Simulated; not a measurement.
Structure of Ho:

```
Ho
1.0
     3.96607    0.00000    0.00000
     0.00000    3.96607    0.00000
     0.00000    0.00000    3.96607
Ho
2
Direct
  0.00000 0.00000 0.00000
  0.50000 0.50000 0.50000
```

Basis of the simulation: the input geometry of an electronic-structure calculation (not necessarily at equilibrium); the starting structure was generated, so it need not be a known form of this composition.

Predict radii and indices of the first 5 visible rings (3 % of the strongest or more) for λ = 0.7107 Å and a flat detector at 210 mm.

Answer.
```
ring    radius  2θ (°)  d (Å)  hkl
   1   54.5 mm   14.56   2.80  110
   2   79.1 mm   20.65  1.983  200
   3   99.5 mm   25.36  1.619  211
   4  118.1 mm   29.36  1.402  220
   5  136.0 mm   32.92  1.254  310
```

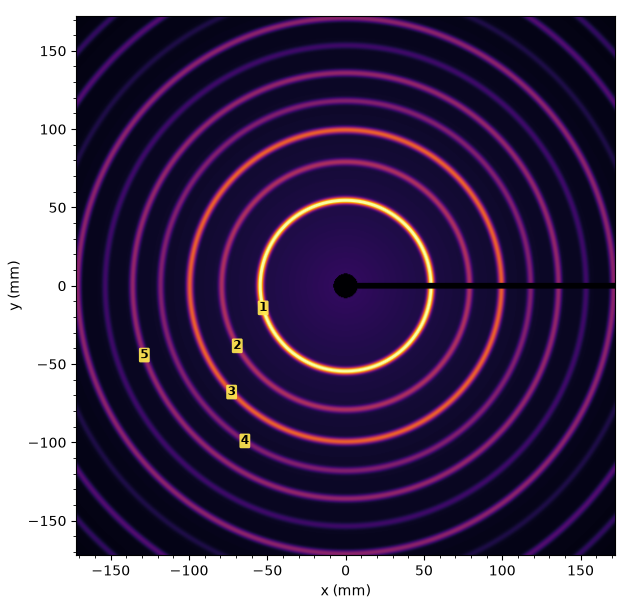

Simulated X-ray powder rings on a flat area detector normal to the beam: λ = 0.7107 Å, sample-to-detector distance 210 mm, axes in mm from the beam centre, for a fine-grained powder without texture. Kinematic intensities with B = 1.0 Å² for all atoms, without absorption; brightness goes as intensity to the power 0.5, clipped at the top. Reflections closer than the ring width show as one ring. The numbers mark the rings of the table.

Time and hardware: the PBE+U single point behind this took 3 s (wall time) on 4 threads (processor not recorded). The program was a development build.
